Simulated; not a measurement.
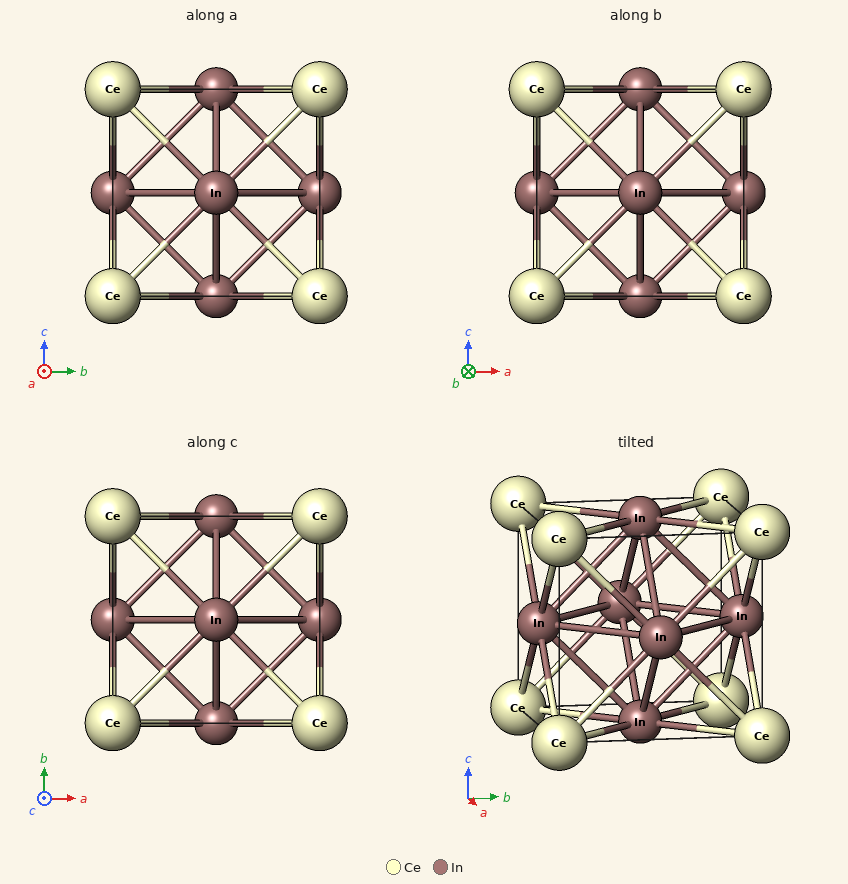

Crystal structure, ball-and-stick style, seen along the a axis, along the b axis, along the c axis and slightly off an axis. The outline marks the conventional unit cell.

Lattice parameters: a = 4.7017 Å, b = 4.7017 Å, c = 4.7017 Å, α = 90.000°, β = 90.000°, γ = 90.000°.

Question: Record the structure as a CIF with its space group and independent sites.

Answer:
```cif
data_structure
_symmetry_space_group_name_H-M 'P m -3 m'
_symmetry_Int_Tables_number 221
_cell_length_a 4.7017
_cell_length_b 4.7017
_cell_length_c 4.7017
_cell_angle_alpha 90.000
_cell_angle_beta 90.000
_cell_angle_gamma 90.000
_cell_volume 103.94
loop_
_atom_site_label
_atom_site_type_symbol
_atom_site_symmetry_multiplicity
_atom_site_Wyckoff_symbol
_atom_site_fract_x
_atom_site_fract_y
_atom_site_fract_z
_atom_site_occupancy
Ce1 Ce 1 a 0.0000 0.0000 0.0000 1
In1 In 3 c 0.0000 0.5000 0.5000 1
```

Origin of the cell: a structure type known for this compound. The cell was then strained or its atoms displaced on purpose. A calculation with the program used it as input.

The PBE+U single point behind this (4 atoms in its input) took 26 s of wall time on 2 threads of Arm Neoverse V1, with a peak memory of 0.62 GiB. Command: `dft run input.yaml --threads 2 --pin off --max-ram 2662MiB --backend cpu --events-out ev --progress --plain --runs-dir out`. The host was shared, so the time is rough. The program was a development build.
